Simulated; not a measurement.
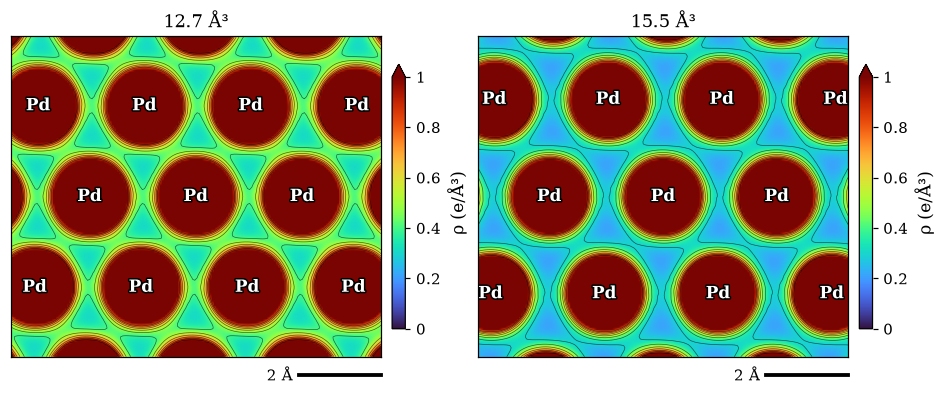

Pd. The valence charge density (pseudo) of cells scaled evenly to different volumes (given per atom above each panel), on the (11̄0) plane of each (indices in the axes of the cell below), at one length scale and on one colour scale.

A generated structure, not necessarily the stable one.

Level of theory: DFT, LDA (PW92), plane waves (420 eV) with PAW, scalar-relativistic.

The largest cell:

```
CELL_PARAMETERS angstrom
-3.34616 3.34449 1.36075
3.34449 -3.34616 1.36075
1.70659 1.70659 -1.36380
ATOMIC_POSITIONS crystal
Pd 0.99997 0.00003 0.00000
Pd 0.75003 0.24997 0.50000
```

| volume (Å³/atom) | Pd–Pd contact in the plane (Å) | ρ at its midpoint (e/Å³) | pressure (GPa) | 
| --- | --- | --- | --- |
| 12.65 | 2.542 | 0.444 | 39.2 | 
| 13.23 | 2.580 | ? | ? | 
| 15.53 | 2.721 | 0.314 | −13.6 | 

What values belong in the row with question marks?

Answer. Over the known rows ln ρ falls by 1.94 per Å of Pd–Pd distance (the line through the two), which gives 0.413 e/Å³ at 2.580 Å; the calculation gives 0.412 e/Å³. For the pressure, a straight line in volume between the neighbouring rows gives 28.6 GPa; the calculation gives 22.8, lower because pressure rises ever faster on compression.

Run times: 3 timed runs behind this (inputs of 2 atoms) took 58 to 63 s of wall time each, on 2 threads (processor not recorded). The program was a development build.
